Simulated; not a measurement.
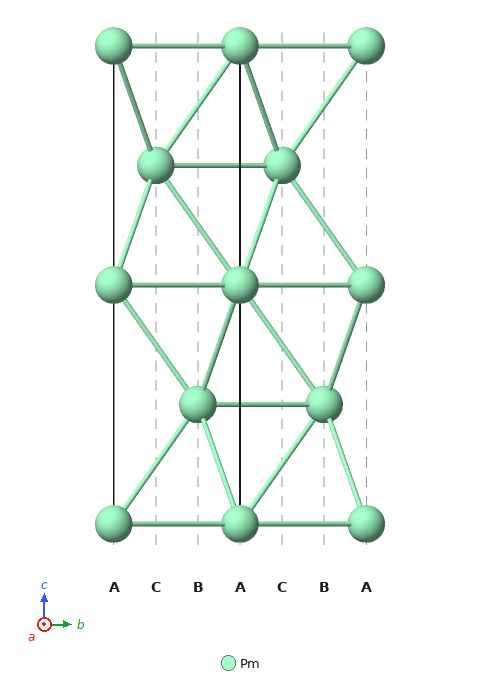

The picture looks along a close-packed row of the hexagonal mesh; c points upwards. The dashed lines mark the three columns A (0, 0), B (1/3, 2/3) and C (2/3, 1/3). The sequence starts with the first layer at or above the cell's origin.

Pm (space group P6_3/mmc, No. 194): the geometry relaxed with the program, DFT PBE, scalar-relativistic, plane waves, PAW.

List the layers of one repeat.

Answer. Pm(A) – Pm(B) – Pm(A) – Pm(C) (four layers in 12.19 Å).

Taking all atoms as equal spheres, what packing is it?

Answer. As equal spheres, ABAC: a mixed close packing, (ch) in Jagodzinski's notation.

What short polytype symbol fits?

Answer. Polytype symbol 4H, Ramsdell's symbol (number of layers in the repeat and lattice).

Cost: a run of the PBE cell relaxation behind this (4 atoms in its input) took 6.2 min on 2 threads (processor not recorded). The program was a development build.
